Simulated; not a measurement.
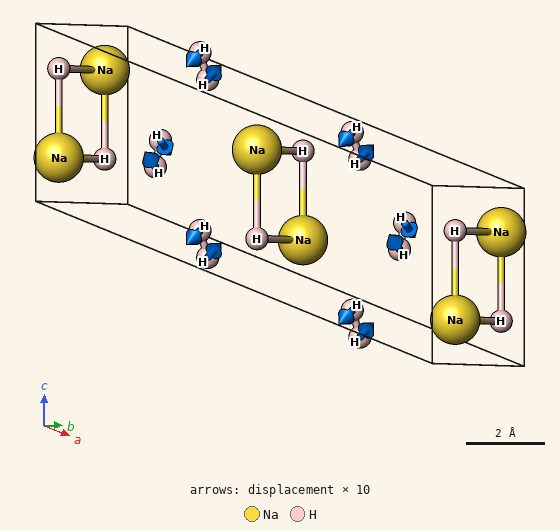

A relaxation of a crystal of NaH3 (a generated structure, set up in C2/c). The starting structure is drawn; blue arrows show the displacements (the part carried along by the change of the cell is left out), magnified 10 times.

A ball-and-stick model of the conventional cell (2 times the calculation's cell), seen from a free direction. Lengths and directions refer to the drawn axes.

The calculation used DFT PBE, scalar-relativistic, plane waves, PAW.

The input:
```yaml
crystal:
  lattice:
    - [6.355408034, -2.316254931, -9.8704e-06]
    - [6.355408034, 2.316254931, -9.8704e-06]
    - [-1.5623339526, 0.0, 4.3321864757]
  atoms:
    - { symbol: Na, position: [0.2498188967, 0.7501811033, 0.75] }
    - { symbol: Na, position: [0.7501811033, 0.2498188967, 0.25] }
    - { symbol: H, position: [0.533355744, 0.9633261421, 0.0729899682] }
    - { symbol: H, position: [0.7497685756, 0.2502314244, 0.75] }
    - { symbol: H, position: [0.0366738579, 0.466644256, 0.4270100318] }
    - { symbol: H, position: [0.9633261421, 0.533355744, 0.5729899682] }
    - { symbol: H, position: [0.466644256, 0.0366738579, 0.9270100318] }
    - { symbol: H, position: [0.2502314244, 0.7497685756, 0.25] }
basis:
  ecutwfc: 420
kpoints:
  mp_grid: { grid: [6, 6, 6] }
hamiltonian:
  xc: pbe
scf:
  occupations: { method: gaussian, width: 0.02 }
output:
  forces: true
  stress: true
  eigenvalues: true
relax:
  adjacent_minimum: "off"
  f_tol: 0.01
  max_steps: 30
  cell: { stress_tol: 0.1, fix: [volume] }
```

Command:
```bash
dft run input.yaml --threads 4 --pin off --max-ram 8192MiB --backend cpu --events-out ev --progress --plain --runs-dir out
```

Q: Which element moves most?

A: Hydrogen: up to 0.073 Å, against 0.000 Å for sodium.

Q: What happened in the run?

A: The energy falls by 0.6 meV per atom in 8 accepted moves (13 points after the start). Largest force component: 0.21 eV/Å at the start, 0.0047 eV/Å at the end. The pressure goes from −0.44 to −0.08 GPa. The line search rejected the trial steps at points 3, 7, 11 of the run, counted from 0. At 2 points the geometry stayed and the basis and grid were re-selected for the new cell (energy shift of less than 0.05 meV per atom at most each time). The largest moves relative to the cell, 0.073 Å, are those of H3, H5, H6 and H7. H7 goes along [0 3 2]. Na stays in place. The drawn cell changes at constant volume: a 12.711 → 12.868 Å (+1.2 %), b 4.633 → 4.585 Å (−1.0 %), c 4.605 → 4.579 Å (−0.6 %), β 109.8° → 109.2°. Near-neighbour distances that change, for instance: Na1–Na2 3.267 → 3.240 Å, Na1–H4 2.316 → 2.291 Å, Na1–H8 2.303 → 2.290 Å, H3–H7 0.760 → 0.753 Å. The space group stays C2/c (No. 15).

Run time: the PBE fixed-volume relaxation behind this (8 atoms in its input) took 33 s (wall time) on 4 threads of Arm Neoverse V1, with a peak memory of 0.51 GiB. The host was shared, so the time is rough. The program was a development build.
